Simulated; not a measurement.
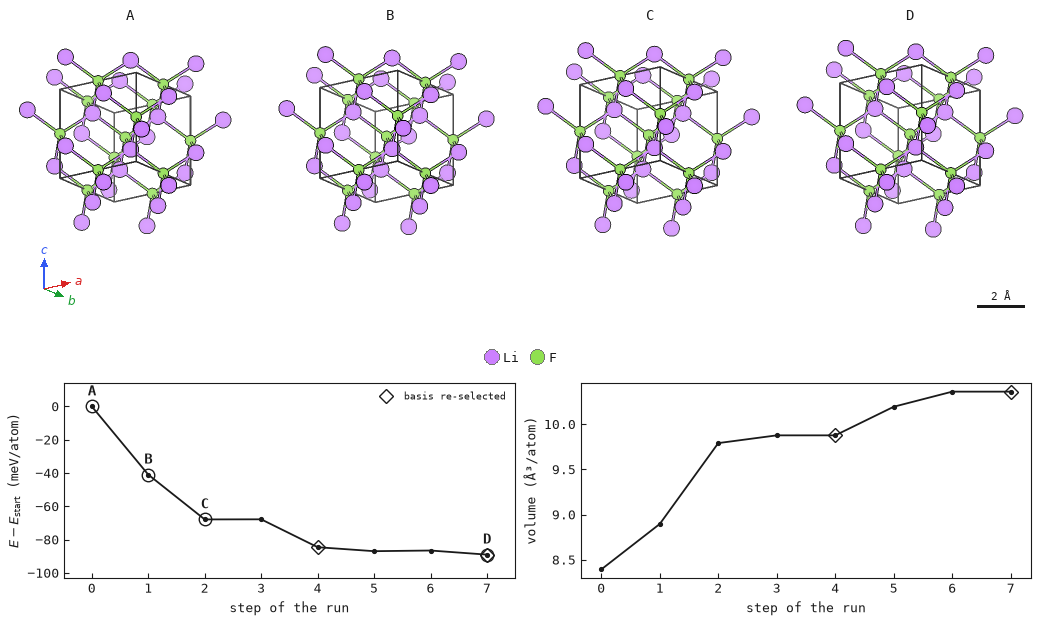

Frames of a relaxation of a crystal of LiF (a generated structure, set up in F-43m) (coarse preliminary run), marked on the history of the run. Style: ball-and-stick. Shown: the conventional cell (4 times the calculation's cell), from a free direction. Lengths and directions refer to the drawn axes.

Method: DFT PBE, scalar-relativistic, plane waves, PAW. Settings: plane-wave cutoff 420 eV; k-point mesh 8 × 8 × 8; occupations gaussian; smearing width 0.1 eV; no spin polarisation; cell and atoms relaxed; force threshold 0.04 eV/Å; at most 70 steps.

Question: What happens along the run?

Answer: The atoms keep their places relative to the cell (all moves are under 0.005 Å). Cell: a = b = c 4.065 → 4.360 Å (+7.3 %). Volume +23.4 %. Some distances before and after: F–Li 1.760 → 1.888 Å. The space group stays F-43m (No. 216). The energy falls by 89.0 meV per atom in 5 accepted moves (7 points after the start). All forces vanish by symmetry, so only the cell relaxes. The pressure goes from 17.18 to 0.14 GPa. The SCF was repeated twice at an unchanged geometry on a basis and grid sized afresh for the cell, which shifted the energy by 16.8 meV per atom at most. Energy changes below include the shifts from bases selected anew. From step 0 to 1: volume +6.0 %, energy −41.0 meV per atom. From step 1 to 2: volume +10.1 %, energy −26.9 meV per atom. From step 2 to 7: volume +5.8 %, energy −21.1 meV per atom.

| step | E − E(0), meV/atom | pressure, GPa | volume, Å³/atom | note |
| --- | --- | --- | --- | --- |
| 0 | 0.00 | 17.18 | 8.394 |  |
| 1 | -40.96 | 10.38 | 8.897 |  |
| 2 | -67.85 | 0.83 | 9.791 |  |
| 3 | -67.79 | 0.02 | 9.877 |  |
| 4 | -84.54 | 2.90 | 9.877 | same geometry, new basis |
| 5 | -86.92 | 0.93 | 10.194 |  |
| 6 | -86.52 | 0.00 | 10.361 |  |
| 7 | -88.99 | 0.14 | 10.361 | same geometry, new basis |

Time and hardware: the PBE cell relaxation behind this (2 atoms in its input) took 5.5 s on one thread of Arm Neoverse V2, with a peak memory of 0.26 GiB. The command was `dft run input.yaml --threads 1 --pin off --max-ram 2560MiB --backend cpu --events-out ev --progress --plain --runs-dir out`. The host was shared, and the program was a development build.
